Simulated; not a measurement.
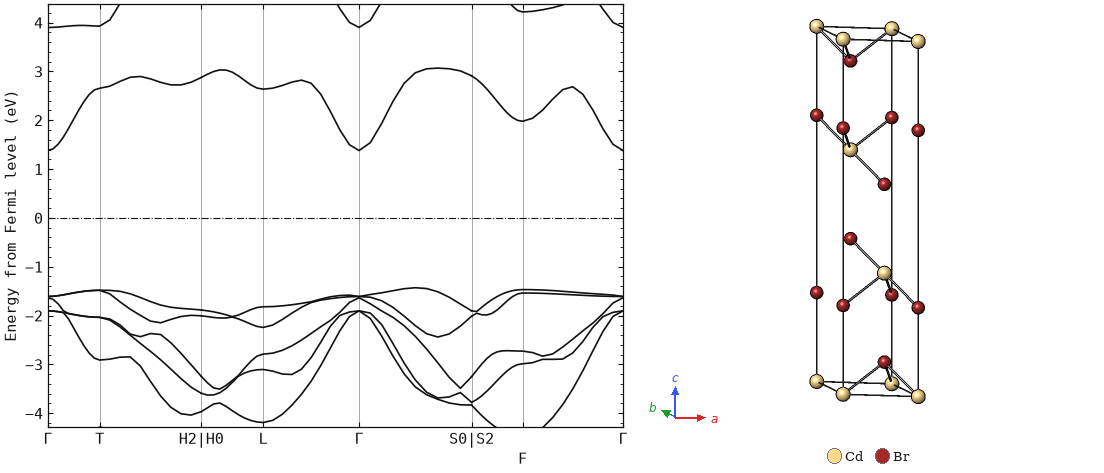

Band structure, beside the structure. Energies are counted from the Fermi level.

Structure: CdBr2, space group R-3m, 3 atoms in the primitive cell, relaxed with r2SCAN+rVV10; a = 3.982 Å, c = 18.851 Å (hexagonal axes).

Computed with an electronic-structure code: PBE, built-in PAW set, no spin polarisation, no spin-orbit coupling, 8×8×8 k mesh, 420 eV cutoff, Fermi-Dirac smearing of 0.02 eV.

Q: Metal, semiconductor or insulator, and what is the gap?

A: The material is gapped. The gap along this path is 2.81 eV and indirect, from the valence-band top between Γ and S0 to the conduction-band bottom at Γ; the smallest direct gap is 2.99 eV, at Γ. At F the top valence band lies only 0.04 eV lower.

Q: What are the direct gaps at L, F and Γ?

A: The direct gaps are 4.46 eV at L, 3.45 eV at F and 2.99 eV at Γ.

Q: How much do the top valence band and the lowest conduction band disperse along the path?

A: The top valence band spans 0.6 eV and the lowest conduction band 1.7 eV.

Spin-orbit coupling is left out, which matters for Br. LDA, GGA and most meta-GGA functionals understate gaps. The cell was built by a generator and needn't be a form met in nature. In reduced coordinates of the cell that was run, L is (0.5, 0, 0) and F is (0.5, 0.5, 0).

Cost: the PBE band structure behind this (3 atoms in its input) took 12 s on 2 threads of Intel Xeon at 2.5 GHz (Skylake/Cascade Lake), with a peak memory of 0.42 GiB. Command: `dft run input.yaml --threads 2 --pin off --max-ram 2211MiB --backend cpu --events-out ev --progress --plain --runs-dir out`. The host was shared, so the time is rough. The program was a development build.
